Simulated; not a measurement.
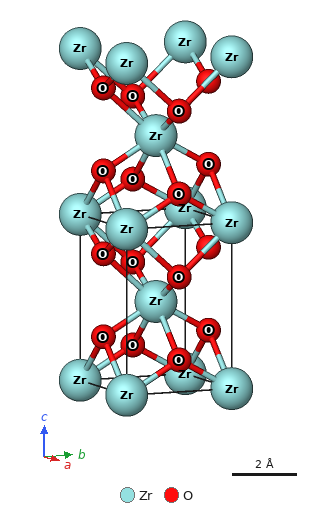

This is the input geometry for a relaxation of crystalline ZrO₂ (built on the tetragonal host type). Style: ball-and-stick. Shown: the cell of the calculation, repeated 1 × 1 × 2 with one cell outlined, slightly off an axis.

The calculation used DFT, PBEsol, plane waves, PAW.

Input
```yaml
crystal:
  lattice:
    - [3.6210346499, 0.0, 0.0]
    - [0.0, 3.6210346499, 0.0]
    - [0.0, 0.0, 5.2829969894]
  atoms:
    - { symbol: Zr, position: [0.5, 0.5, 0.5] }
    - { symbol: Zr, position: [0.0, 0.0, 0.0] }
    - { symbol: O, position: [0.0, 0.5, 0.6927517968] }
    - { symbol: O, position: [0.5, 0.0, 0.8072482032] }
    - { symbol: O, position: [0.5, 0.0, 0.3072482032] }
    - { symbol: O, position: [0.0, 0.5, 0.1927517968] }
kpoints:
  mp_grid: { grid: [6, 6, 4] }
hamiltonian:
  xc: pbesol
scf:
  occupations: { method: fermi_dirac, width: 0.02 }
relax:
  f_tol: 0.005
  cell: {}
```

Command:
```bash
dft run input.yaml --threads 2 --pin off --max-ram 29491MiB --backend cpu --events-out ev --progress --plain --runs-dir out
```

### What does the optimiser find from here?

The largest moves relative to the cell, 0.045 Å, are those of O3, O4, O5 and O6. O3 goes along +c. Zr stays in place. The volume changes by −4.0 %, with a = b 3.621 → 3.584 Å (−1.0 %), c 5.283 → 5.177 Å (−2.0 %). Among the contacts that change: Zr1–O4 2.432 → 2.367 Å. Bond angles that change, for instance: Zr2–O3–Zr2 96.2° → 98.5°. The space group stays P4_2/nmc (No. 137). After 6 accepted moves (8 points after the start) the energy has fallen by 59.1 meV per cell of the calculation. Largest force component: 0.022 eV/Å at the start, 0.00012 eV/Å at the end. Pressure: −6.83 GPa at the start and −0.01 GPa at the end. The SCF was repeated twice at an unchanged geometry on a basis and grid sized afresh for the cell, which shifted the energy by 10.9 meV per cell of the calculation at most.

Final geometry:

```
CELL_PARAMETERS angstrom
3.58449 0.00000 0.00000
0.00000 3.58449 0.00000
0.00000 0.00000 5.17720
ATOMIC_POSITIONS crystal
Zr 0.50000 0.50000 0.50000
Zr 0.00000 0.00000 0.00000
O 0.00000 0.50000 0.70148
O 0.50000 0.00000 0.79852
O 0.50000 0.00000 0.29852
O 0.00000 0.50000 0.20148
```

The end point in the same view:

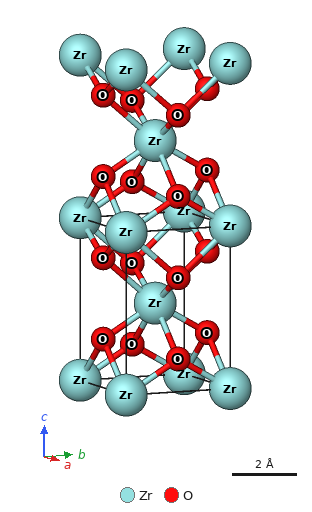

The PBEsol relaxation behind this (6 atoms in its input) needed 12 s on 2 threads of AMD EPYC 7R13 (Zen 3), with a peak memory of 0.52 GiB. The machine was shared with other jobs. The program was a development build.
